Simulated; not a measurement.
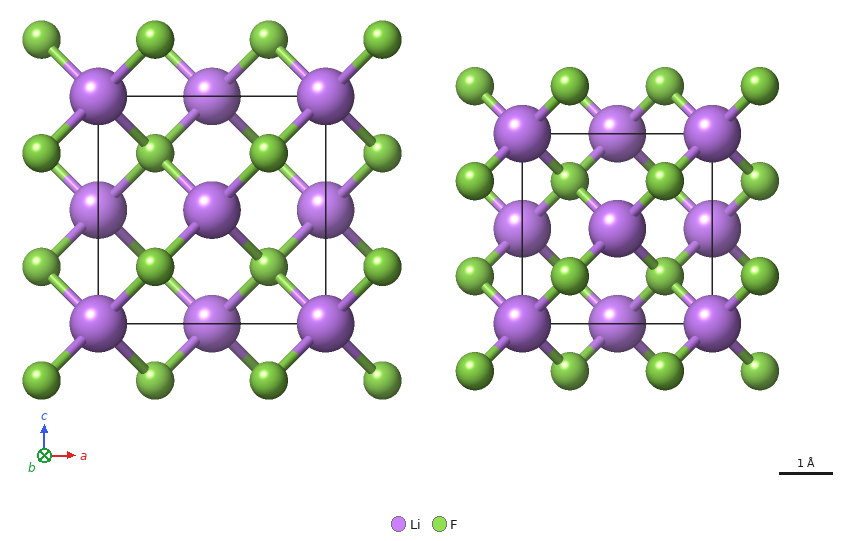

Two geometries of crystalline LiF (built on the zincblende type), drawn at one scale. One is the start of a relaxation, the other its converged end. A ball-and-stick model of the conventional cell (4 times the calculation's cell), seen along the b axis. Lengths and directions refer to the drawn axes.

These are results of DFT, PBE, plane waves, PAW, not measurements. Set-up: plane-wave cutoff 420 eV; k-point mesh 10 × 10 × 10; occupations fermi dirac; smearing width 0.02 eV; no spin polarisation; cell and atoms relaxed; force threshold 0.005 eV/Å.

Question: Which geometry has the lower energy?

Answer: The left one is the relaxed one. After 9 accepted moves (13 points after the start) the energy has fallen by 716 meV per atom. All forces vanish by symmetry, so only the cell relaxes. Pressure: 84.39 GPa at the start and 0.01 GPa at the end. At 4 points the geometry stayed and the basis and grid were re-selected for the new cell (energy shift of 101 meV per atom at most each time). No atom moves by more than 0.005 Å relative to the cell. The volume changes by +71.1 %, with a = b = c 3.649 → 4.364 Å (+19.6 %). Near-neighbour distances that change, for instance: F–Li 1.580 → 1.890 Å. The space group stays F-43m (No. 216).

Cost: the PBE relaxation behind this (2 atoms in its input) took 7.8 s on 2 threads (processor not recorded). Launch command: `dft run input.yaml --threads 2 --pin off --max-ram 2211MiB --backend cpu --events-out ev --progress --plain --runs-dir out`. The program was a development build.
